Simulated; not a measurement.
Gd2Zn2F (slab)

```yaml
crystal:
  lattice:
    - [3.61150, 0.00000, 0.00000]
    - [0.00000, 3.61150, 0.00000]
    - [0.00000, 0.00000, 24.41725]
  atoms:
    - { symbol: Zn, position: [0.50000, 0.50000, 0.34811] }
    - { symbol: Gd, position: [0.00000, 0.00000, 0.42207] }
    - { symbol: Zn, position: [0.50000, 0.50000, 0.49776] }
    - { symbol: Gd, position: [0.00000, 0.00000, 0.57480] }
    - { symbol: F, position: [0.00000, 0.50000, 0.62914] }
```

Built by placing these elements on a known structure type; Hubbard U of 6 eV on Gd f only; spin-polarised.

Level of theory: DFT PBE+U, scalar-relativistic, plane waves, PAW.

The density is the valence pseudo-density of a PAW calculation; it isn't the true density close to the nuclei.

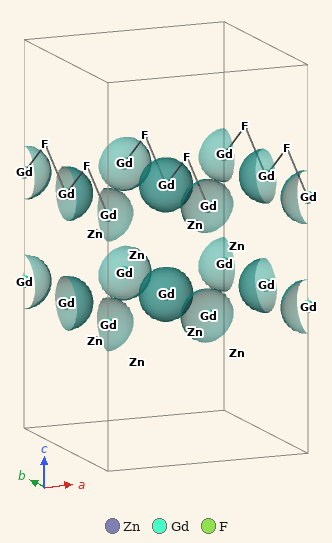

Figure 1. Isosurfaces of the magnetisation density (up minus down) at +0.2 (teal) and −0.2 e/Å³ (pink), seen slightly off an axis. Sticks mark near contacts.

Q: Describe the spin distribution.

A: The largest spin moments sit on Gd: +7.2 μB and +6.9 μB in one cell of 5 atoms: parallel moments (a ferromagnetic arrangement) in this solution. The cell of the calculation (5 atoms) carries 14.7 μB of net spin moment. Only one sign reaches the isovalue.

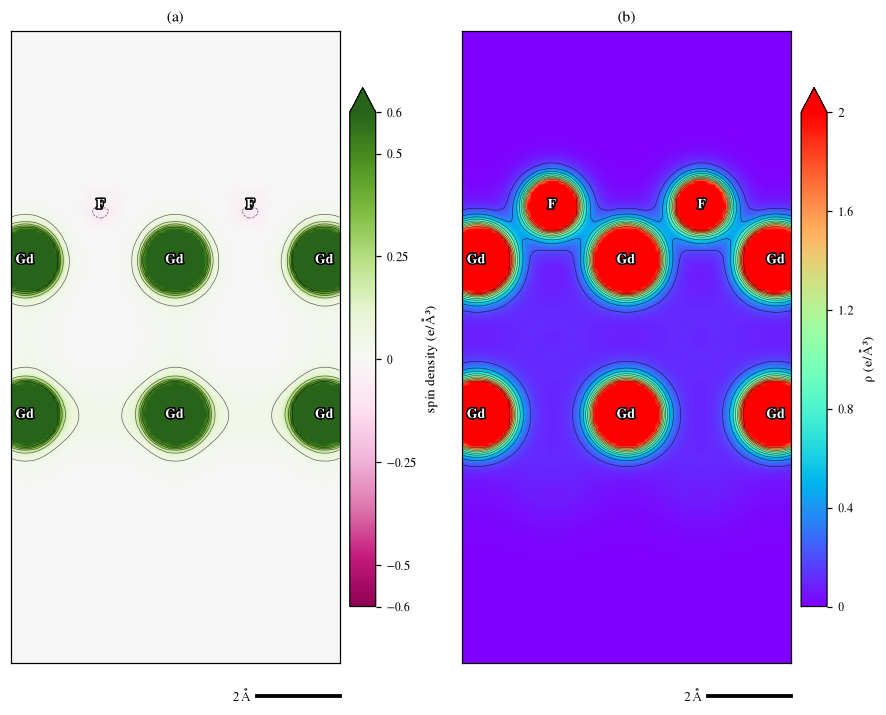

Figure 2. (a) spin density (up minus down); (b) valence pseudo-density on the (100) plane of the calculation cell, a cut from vacuum to vacuum.

Q: Interpret the plot.

A:
- The plane passes through Gd and F nuclei.
- Gd–F (2.24 Å): the density is about 0.52 e/Å³ at the midpoint.
- The density dies away to nearly zero in the vacuum.

Q: Does the calculation make it a metal, or give it a gap?

A: It is metallic or semimetallic at this level of theory: no gap opens.

Time and hardware: the PBE+U relaxation behind this (5 atoms in its input) took 47 s (wall time) on 4 threads of Intel Xeon Platinum 8488C (Sapphire Rapids), with a peak memory of 1.1 GiB. The command was `dft run input.yaml --threads 4 --pin off --max-ram 10240MiB --backend cpu --events-out ev --progress --plain --runs-dir out`. The host was shared, so the time is rough. The program was a development build.
